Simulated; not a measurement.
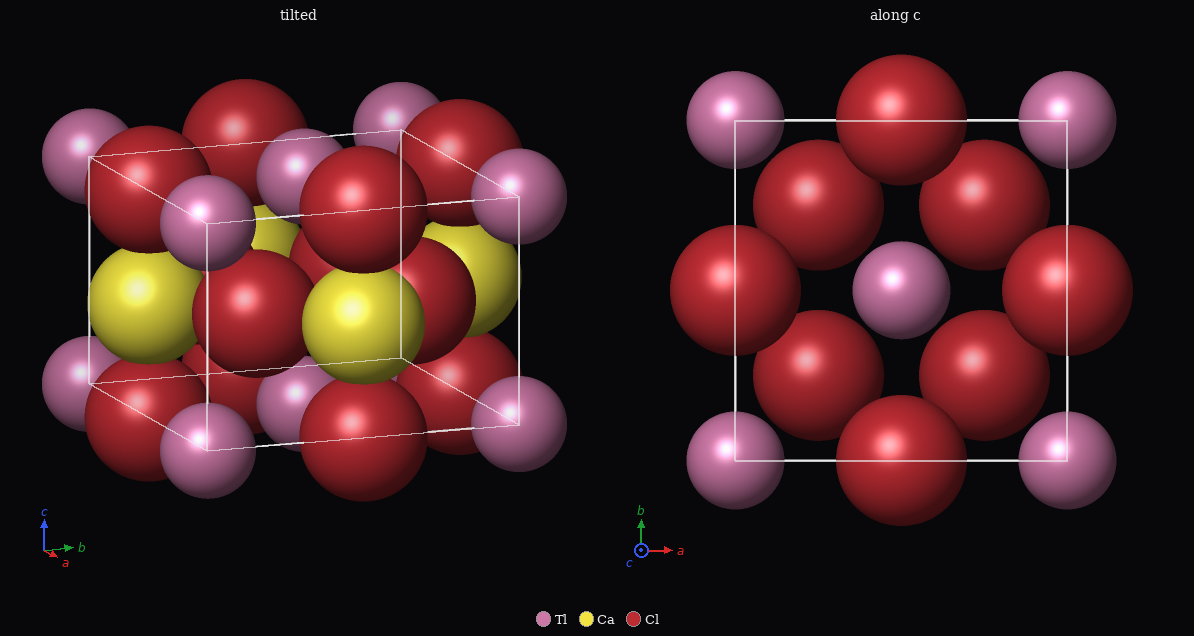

The image is a space-filling drawing of a crystal, viewed slightly off an axis and along the c axis. The lines enclose the conventional unit cell; boundary atoms appear with their images.

CaTlCl3, space group Cmmm (No. 65), a = 7.451 Å, b = 7.639 Å, c = 5.335 Å, α = 90.00°, β = 90.00°, γ = 90.00°. The initial geometry was a structure type filled with these elements by a generator (whether the compound takes this form wasn't checked). The cell was then strained or its atoms displaced on purpose. It was the input of a calculation with the program.

This one geometry was computed with an electronic-structure code (DFT, plane waves, PAW) at three levels of theory: r2SCAN, PBE and HSE06. It was relaxed with r2SCAN and then strained.

> How does the band gap change with the level of theory?

PBE: a gap of 3.98 eV, indirect; r2SCAN: a gap of 4.46 eV, indirect; HSE06: a gap of 5.19 eV, indirect.

> Collect the results in a table.

| level | cutoff (eV) | k-mesh of the run's cell | gap (eV) | pressure (GPa) |
| --- | --- | --- | --- | --- |
| r2SCAN | 500 | 6×6×6 | 4.46 | 0.0 |
| PBE | 420 | 6×6×6 | 3.98 | 0.9 |
| HSE06 | 420 | 4×4×4 | 5.19 | 0.7 |

Gaps are taken on the k-mesh, the band path or extra points of each run.

Wall-clock times with 5 atoms in the input: PBE single point, 4.8 s; r2SCAN single point, 10 s; HSE06 single point, 1.9 min. They ran on 4 threads of Intel Xeon Platinum 8488C (Sapphire Rapids). The times give a sense of scale, and aren't a controlled comparison. The hosts were shared with other jobs. The program was a development build.
